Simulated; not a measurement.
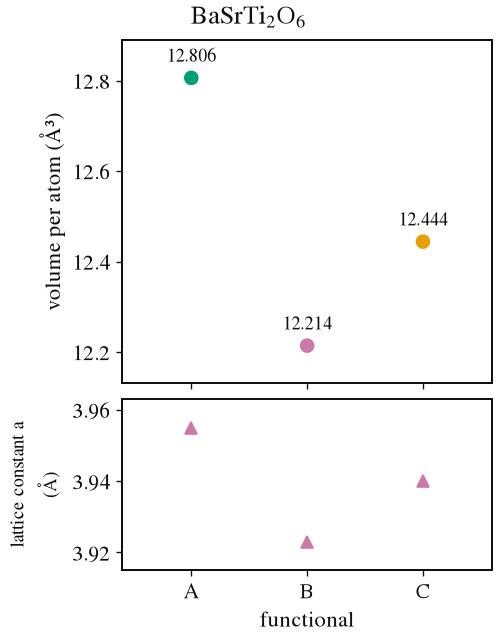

The picture above shows the volume per atom by functional, with the lattice constant a below, for BaSrTi₂O₆. The labels are replaced by letters. In alphabetical order the cases are: PBE; PBEsol; r2SCAN.

Calculation: relaxed lattice of one prototype by several density functionals, zero stress, symmetry kept, spin-unpolarised plane waves.

```json
{"setting": "prototype", "value": "tetragonal perovskite A host"}
{"setting": "atoms in cell", "value": "10"}
{"setting": "periodic directions", "value": "3"}
```

> Which letter stands for which functional?

A: PBE (12.8 Å³); B: PBEsol (12.2 Å³); C: r2SCAN (12.4 Å³).

Cost: 3 timed runs behind this (inputs of 10 atoms) needed 2.1 to 4.4 min of wall time each, on 2 threads of AMD EPYC 7R13 (Zen 3). The machines were shared, and the program was a development build.
